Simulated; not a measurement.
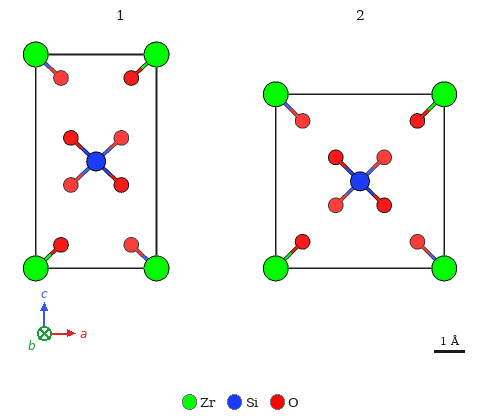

Two geometries of solid ZrSi₃O₈ (a generated structure, set up in P222) (coarse preliminary run), drawn at one scale. One is the start of a relaxation, the other its converged end. A ball-and-stick model of the cell of the calculation, seen along the b axis.

The calculation used an electronic-structure code, DFT PBE, scalar-relativistic, plane waves, PAW. Set-up: plane-wave cutoff 420 eV; k-point mesh 4 × 4 × 4; occupations gaussian; smearing width 0.1 eV; no spin polarisation; cell and atoms relaxed; force threshold 0.04 eV/Å; at most 70 steps.

Which one is relaxed?

Structure 2 is the relaxed one. The energy falls by 13.306 eV per cell of the calculation in 18 accepted moves (23 points after the start). The largest force component goes from 14 to 0.0046 eV/Å. The pressure goes from 71.28 to −0.01 GPa. At 5 points the geometry stayed and the basis and grid were re-selected for the new cell (energy shift of 0.374 eV per cell of the calculation at most each time). The largest moves relative to the cell, 0.45 Å, are those of O atoms. Si and Zr stay in place. Cell: a 4.116 → 5.742 Å (+39.5 %), b 4.500 → 5.052 Å (+12.3 %), c 7.290 → 5.933 Å (−18.6 %). Volume +27.5 %. Some distances before and after: O–Zr 1.627 → 1.973 Å, Si–Zr 2.250 → 2.526 Å, Si–Si 2.250 → 2.526 Å, O–Si 1.627 → 1.731 Å. Bond angles that change, for instance: O–Zr–O 92.5° → 81.5°, O–Si–O 92.5° → 102.6°, O–Zr–O 116.2° → 124.8°. The space group stays P222 (No. 16). The run took 8 min on 1 thread of Arm Neoverse V2 (shared host), peak memory 0.53 GiB.

Limits of the set-up: without a dispersion correction the spacing of layers or molecules that only dispersion holds together is unreliable.
